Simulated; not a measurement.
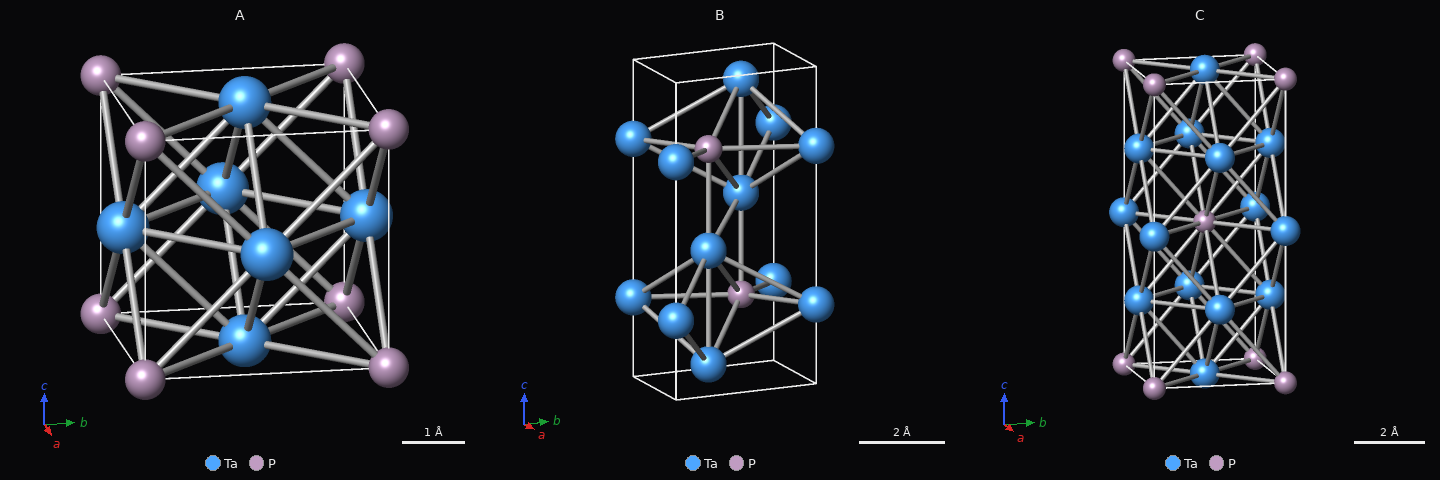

Three structures of Ta3P, each relaxed to rest (conventional cells in solid outline, small ones repeated, each panel with its own scale). Method: DFT PBE, scalar-relativistic, plane waves, PAW, without spin polarisation.

Question: What are the structures shown?

Answer: A: Cu₃Au (L1₂) type, Pm-3m; B: 8 atoms a cell on a primitive hexagonal lattice, P6_3/mmc; C: 8 atoms a cell on a body-centred tetragonal lattice, I4/mmm.

Question: Rank them by energy, lowest first.

Answer: A, then B (+28 meV/atom) and C (+65 meV/atom), energies at zero smearing.

Question: Collect the results in a table.

Answer:
| panel | structure | E − E(lowest) (meV/atom) | volume (Å³/atom) | gap (eV) |
| --- | --- | --- | --- | --- |
| A | Pm-3m | 0 | 16.5 | metal |
| B | P6_3/mmc | 28 | 17.0 | metal |
| C | I4/mmm | 65 | 16.7 | metal |

Some of these may be structure types tried for this composition rather than known phases, and the most stable form need not be among them. Gaps are taken on the k-mesh, the band path or extra points of each run.

Run times: 3 timed runs behind this (PBE cell relaxation; inputs of 4 to 8 atoms) took 25 s to 2.4 min of wall time each, on one thread of Arm Neoverse V2 or Intel Xeon Platinum 8375C (Ice Lake). The hosts were shared, and the program was a development build.
